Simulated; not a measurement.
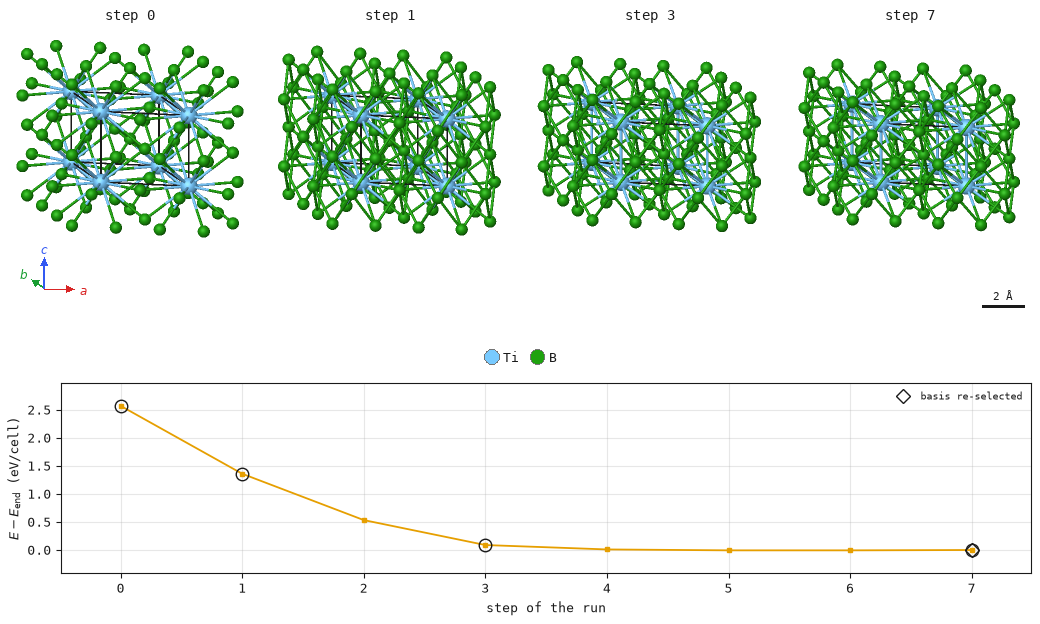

Frames of a relaxation of a crystal of TiB$_{5}$ (a generated structure, set up in P6/mmm) (coarse preliminary run), marked on the history of the run. A ball-and-stick model of the cell of the calculation, seen slightly off an axis.

Level of theory: DFT PBE, scalar-relativistic, plane waves, PAW.

Input file:
```yaml
crystal:
  lattice:
    - [4.27959051, 0.0, 0.0]
    - [-2.13979525, 3.7062341, 0.0]
    - [0.0, 0.0, 3.48243364]
  atoms:
    - { symbol: Ti, position: [0.0, 0.0, 0.0] }
    - { symbol: B, position: [0.0, 0.5, 0.5] }
    - { symbol: B, position: [0.33333333, 0.66666667, 0.0] }
    - { symbol: B, position: [0.66666667, 0.33333333, 0.0] }
    - { symbol: B, position: [0.5, 0.0, 0.5] }
    - { symbol: B, position: [0.5, 0.5, 0.5] }
basis:
  ecutwfc: 420
kpoints:
  mp_grid: { grid: [6, 6, 6] }
hamiltonian:
  xc: pbe
scf:
  occupations: { method: gaussian, width: 0.1 }
  lower_state_search: "off"
output:
  forces: true
  stress: true
  eigenvalues: true
relax:
  adjacent_minimum: "off"
  f_tol: 0.04
  max_steps: 70
  cell: { stress_tol: 0.4 }
```

Run as
```bash
dft run input.yaml --threads 1 --pin off --max-ram 2048MiB --backend cpu --events-out ev --progress --plain --runs-dir out
```

Q: Describe the path.

A: The atoms keep their places relative to the cell (all moves are under 0.005 Å). Cell: a = b 4.280 → 4.165 Å (−2.7 %), c 3.482 → 2.887 Å (−17.1 %). Volume −21.5 %. Near-neighbour distances that change, for instance: Ti1–Ti1 3.482 → 2.887 Å, B2–B3 2.135 → 1.879 Å, Ti1–B2 2.759 → 2.534 Å, Ti1–B3 2.471 → 2.404 Å. Bond angles that change, for instance: Ti1–B5–Ti1 101.7° → 110.5°, Ti1–B5–Ti1 78.3° → 69.5°. The space group stays P6/mmm (No. 191). Over 6 accepted moves (7 points after the start) the energy falls by 2.570 eV per cell of the calculation. All forces vanish by symmetry, so only the cell relaxes. The pressure goes from −36.89 to −0.18 GPa. At 1 point the geometry stayed and the basis and grid were re-selected for the new cell (energy shift of 6.1 meV per cell of the calculation at most each time). Cost: 9.2 s on 1 thread of Intel(R) Xeon(R) 6975P-C (Granite Rapids), with other jobs on the host, peak memory 0.36 GiB. Energy changes below include the shifts from bases selected anew. From step 0 to 1: volume −8.8 %, energy −1.211 eV per cell of the calculation. From step 1 to 3: volume −9.9 %, energy −1.271 eV per cell of the calculation. From step 3 to 7: volume −4.5 %, energy −88.7 meV per cell of the calculation.

```csv
step,"E − E(0), meV/atom","pressure, GPa","volume, Å³/atom",note
0,0.00,-36.89,9.206,
1,-201.78,-28.47,8.394,
2,-339.47,-17.87,7.787,
3,-413.63,-11.08,7.567,
4,-426.73,1.22,7.218,
5,-429.42,0.18,7.220,
6,-429.43,0.01,7.227,
7,-428.42,-0.18,7.227,"same geometry, new basis"
```
